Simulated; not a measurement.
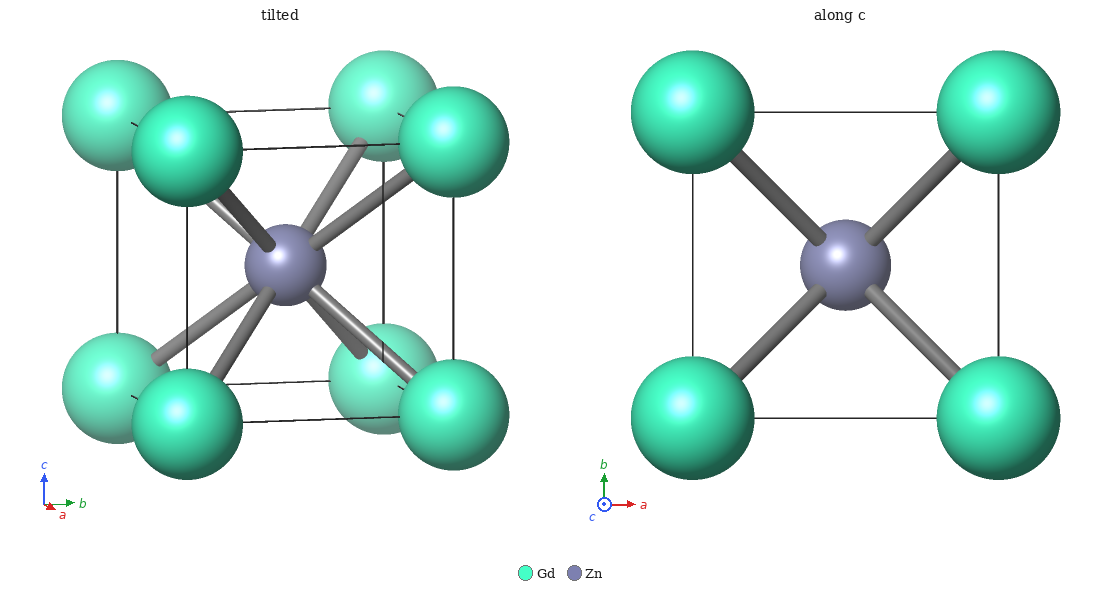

Ball-and-stick representation of a periodic structure, projected slightly off an axis and along the c axis. Thin lines show the conventional unit cell, with boundary atoms drawn in all their periodic places.

GdZn, caesium chloride (CsCl, B2) type, space group Pm-3m (No. 221), a = 3.606 Å, b = 3.606 Å, c = 3.606 Å, α = 90.00°, β = 90.00°, γ = 90.00°. It goes back to a structure type known for this compound. Earlier steps of the study, as a rule a relaxation of our own, may have changed the cell and positions, so they can lie some per cent off the listed ones. The program was used for an electronic-structure calculation on it.

This one geometry was computed with an electronic-structure code (DFT, plane waves, PAW) at five levels of theory: LDA, PBE, PBEsol, PBE with spin-orbit coupling and r2SCAN.

Which level gives the highest pressure at this volume, and what does that say about its equilibrium volume?

Answer. Highest: PBE (0.0 GPa) and PBE with spin-orbit coupling (-0.1 GPa), which points to the largest equilibrium volume. Lowest, with the smallest volume: LDA (-5.6 GPa). Levels within 0.5 GPa of each other can't be told apart.

How does the band gap change with the level of theory?

Answer. All levels give a metal.

Collect the results in a table.

Answer.
| level | cutoff (eV) | k-mesh of the run's cell | gap (eV) | pressure (GPa) | absolute moment (μB/atom) |
| --- | --- | --- | --- | --- | --- |
| LDA | 420 | 10×10×10 | metal | -5.6 | 3.73 |
| PBE | 420 | 10×10×10 | metal | 0.0 | 3.78 |
| PBEsol | 420 | 10×10×10 | metal | -3.2 | 3.77 |
| PBE with spin-orbit coupling | 420 | 10×10×10 | metal | -0.1 | 3.75 |
| r2SCAN | 500 | 10×10×10 | metal | -1.1 | 3.88 |

Gaps are taken on the k-mesh or band path of each run.

Timing: 5 timed runs behind this (inputs of 2 atoms) took 4.4 s to 1.9 min of wall time each (median 18 s), on 2 threads of Arm Neoverse V2. Among them: PBEsol single point, 4.4 s; LDA single point, 5 s; r2SCAN single point, 19 s; PBE single point with spin-orbit coupling, 1.9 min. Launch command: `dft run input.yaml --threads 2 --pin off --max-ram 2662MiB --backend cpu --events-out ev --progress --plain --runs-dir out`. This isn't a like-for-like benchmark. The hosts were shared, and the program was a development build.
